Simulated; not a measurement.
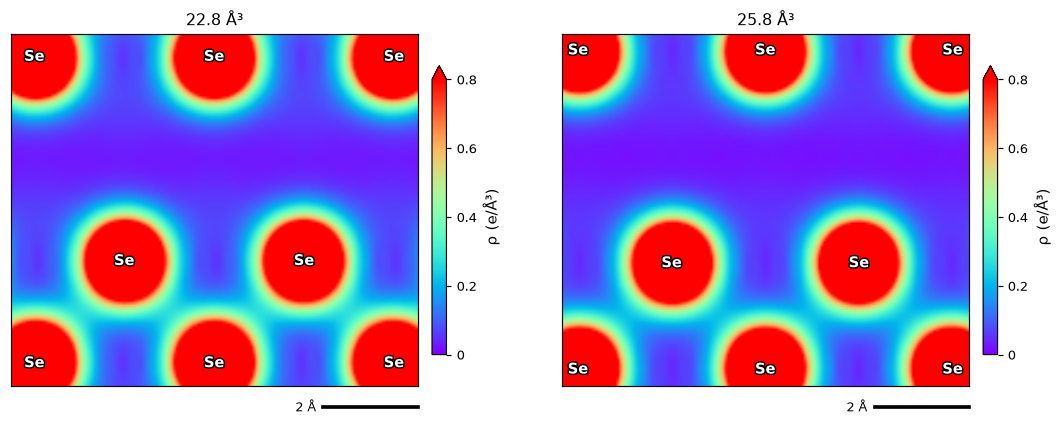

Se. The valence pseudo-density of cells scaled evenly to different volumes (given per atom above each panel), on the (110) plane of each (indices in the axes of the cell below), at one length scale and on one colour scale.

A generated structure, not necessarily the stable one.

The calculation used DFT, BLYP, plane waves (420 eV) with PAW, scalar-relativistic.

In a PAW calculation such maps are meaningful between the atoms, not at the nuclei.

The largest cell:

```
Se
1.0
     3.88181    0.00000    0.00000
    -1.94090    3.36174    0.00000
     0.00000    0.00000    3.94575
Se
2
Direct
  0.33333 0.66667 0.25000
  0.66667 0.33333 0.75000
```

| volume (Å³/atom) | Se–Se contact in the plane (Å) | ρ at its midpoint (e/Å³) | pressure (GPa) | 
| --- | --- | --- | --- |
| 22.77 | 2.866 | 0.274 | 5.1 | 
| 23.76 | 2.907 | ? | ? | 
| 25.75 | 2.986 | 0.222 | −1.9 | 

Question: What values belong in the row with question marks?

Answer: Over the known rows ln ρ falls by 1.75 per Å of Se–Se distance (the line through the two), which gives 0.255 e/Å³ at 2.907 Å; the calculation gives 0.256 e/Å³. For the pressure, a straight line in volume between the neighbouring rows gives 2.8 GPa; the calculation gives 2.2, lower because pressure rises ever faster on compression.

Cost: 3 timed runs behind this (BLYP equation of state; inputs of 2 atoms) needed 2.8 to 3.1 s of wall time each, on 2 threads of Arm Neoverse V1. The hosts were shared, and the program was a development build.
